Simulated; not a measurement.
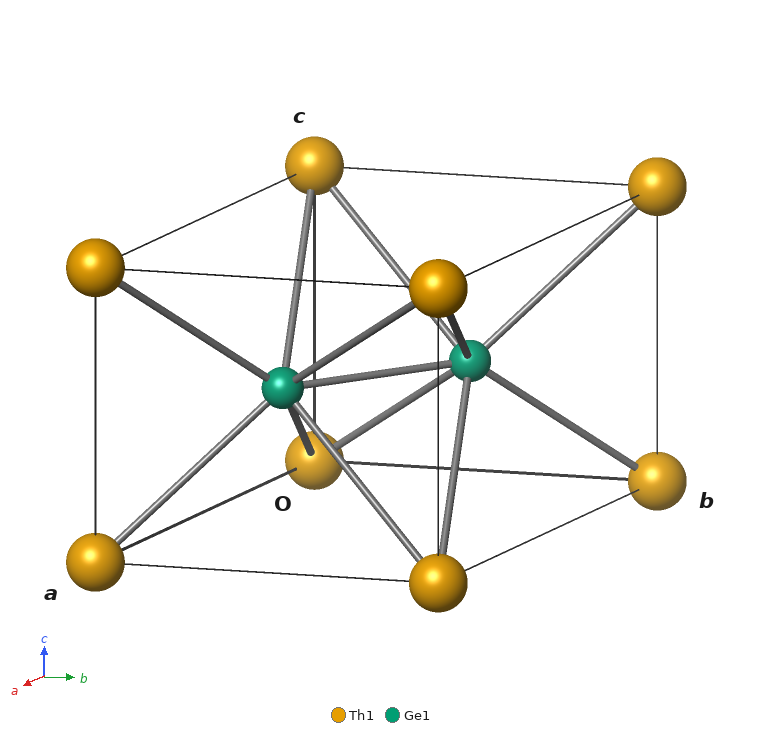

Crystal: ThGe2, the end point of a relaxation with DFT LDA, scalar-relativistic, plane waves, PAW; the starting structure was generated, so it need not be a known form of this composition. One unit cell; atoms that symmetry makes equivalent share a colour (atoms on faces, edges and corners are repeated). The drawing is computed from the coordinates (standard cell, symmetry found to 0.002 Å).

a = 4.341 Å, b = 4.341 Å, c = 3.977 Å, α = 90.00°, β = 90.00°, γ = 120.00°; space group No. 191, P6/mmm.

One atom of each site: Th1 (0, 0, 0); Ge1 (1/3, 2/3, 1/2).

### Give the multiplicity, Wyckoff letter and site symmetry of each site.

```csv
site,Wyckoff,symmetry
Th1,1a,6/mmm
Ge1,2d,-6m2
```

### How many free positional parameters does the structure have?

0: Th1 0, Ge1 0.

The LDA elastic-constant run behind this (3 atoms in its input) needed 55 s of wall time on 4 threads (processor not recorded). The program was a development build.
